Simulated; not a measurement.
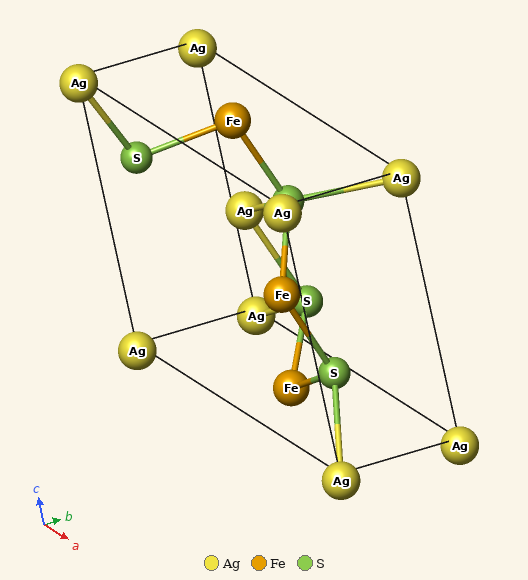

Shown here is a ball-and-stick view of the crystal, taken slightly off an axis. The cell (the run's own, in a reduced setting) is outlined; an atom on or near a face, edge or corner is repeated at each equivalent position.

```cif
data_structure
_symmetry_space_group_name_H-M 'P 1'
_symmetry_Int_Tables_number 1
_cell_length_a 5.2152
_cell_length_b 5.2188
_cell_length_c 6.3836
_cell_angle_alpha 113.775
_cell_angle_beta 114.036
_cell_angle_gamma 90.182
_cell_volume 142.27
loop_
_atom_site_label
_atom_site_type_symbol
_atom_site_fract_x
_atom_site_fract_y
_atom_site_fract_z
_atom_site_occupancy
Ag1 Ag 0.01557 0.97444 0.98377 1
Ag2 Ag 0.24158 0.75360 0.51581 1
Fe1 Fe 0.48245 0.48043 0.00516 1
Fe2 Fe 0.72737 0.22814 0.50662 1
S1 S 0.12451 0.15209 0.73583 1
S2 S 0.82479 0.37214 0.24156 1
S3 S 0.61245 0.59908 0.75086 1
S4 S 0.39678 0.87377 0.23572 1
```

Electronic-structure method: DFT, PAW plane waves, r2SCAN+U. Parameters: plane waves up to 500 eV, k-points about 0.34 Å⁻¹ apart, Fermi-Dirac smearing of 0.07 eV, U_eff = 2.28 eV on Fe d, collinear spins.

Question: Which magnetic order comes out?

Answer: In the lowest state found: antiferromagnetic (within this cell). Site moments: 1 Fe +3.3 μB and 1 Fe −3.2 μB. The net spin moment of the whole cell is 0.0 μB.

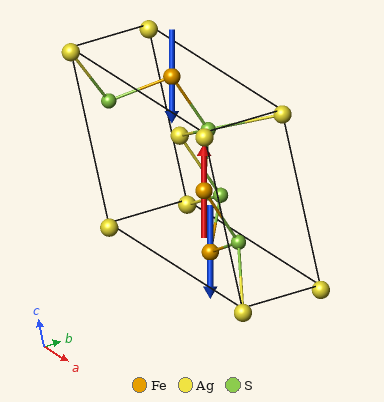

Arrows are the site magnetic moments above 0.25 μB (those induced on non-metal atoms are left out); longer means larger, and red and blue are up and down (without spin-orbit coupling the axis itself is arbitrary).

Where the cell comes from: a known structure type with the cell strained and the atoms shaken on purpose. No relaxation was applied. The program was used for an electronic-structure calculation on it.

At this level of theory the cell isn't at rest (compressed, at 19 GPa), so its distances can differ from those at equilibrium, the more so the softer the solid, and its magnetic state may change on relaxation.

The run behind this (8 atoms in its input) took 79 s of wall time on one thread (processor not recorded). The program was a development build.
